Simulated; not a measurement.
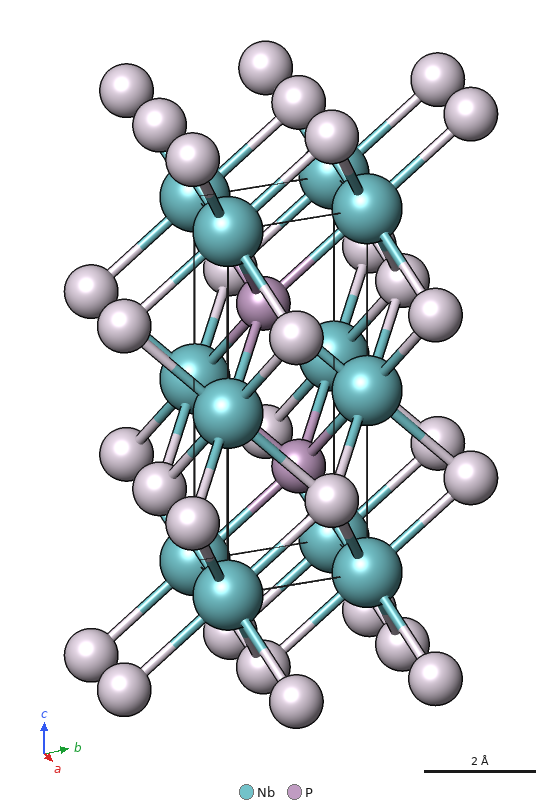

Crystal structure, ball-and-stick style, seen slightly off an axis. Thin lines show the conventional unit cell, with boundary atoms drawn in all their periodic places. Bonded atoms from the next cells complete the picture, in fainter colours.

NbP, nickel arsenide (NiAs) type, space group P6_3/mmc (No. 194), a = 3.314 Å, b = 3.314 Å, c = 6.723 Å, α = 90.00°, β = 90.00°, γ = 120.00°. The initial geometry was a structure type filled with these elements by a generator (whether the compound takes this form wasn't checked). Earlier steps of the study, as a rule a relaxation of our own, may have changed the cell and positions, so they can lie some per cent off the listed ones. An electronic-structure calculation with the program was run on it.

This one geometry was computed with an electronic-structure code (DFT, plane waves, PAW) at three levels of theory: PBE, r2SCAN and PBEsol.

Which level gives the highest pressure at this volume, and what does that say about its equilibrium volume?

Highest: PBE (0.0 GPa), which points to the largest equilibrium volume. Lowest, with the smallest volume: PBEsol (-5.4 GPa). Levels within 0.5 GPa of each other can't be told apart.

How does the band gap change with the level of theory?

All levels give a metal.

Collect the results in a table.

| level | cutoff (eV) | k-mesh of the run's cell | gap (eV) | pressure (GPa) |
| --- | --- | --- | --- | --- |
| PBE | 420 | 18×18×8 | metal | 0.0 |
| r2SCAN | 500 | 18×18×8 | metal | -0.6 |
| PBEsol | 420 | 18×18×8 | metal | -5.4 |

Gaps are taken on the k-mesh, the band path or extra points of each run.

Wall times with 4 atoms in the input: PBEsol single point, 62 s; PBE single point, 62 s; r2SCAN single point, 1.9 min. They ran on one thread of Arm Neoverse V1. Launch command: `dft run input.yaml --threads 1 --pin off --max-ram 3072MiB --backend cpu --events-out ev --progress --plain --runs-dir out`. This isn't a like-for-like benchmark. The hosts were shared, so the times are rough. The program was a development build.
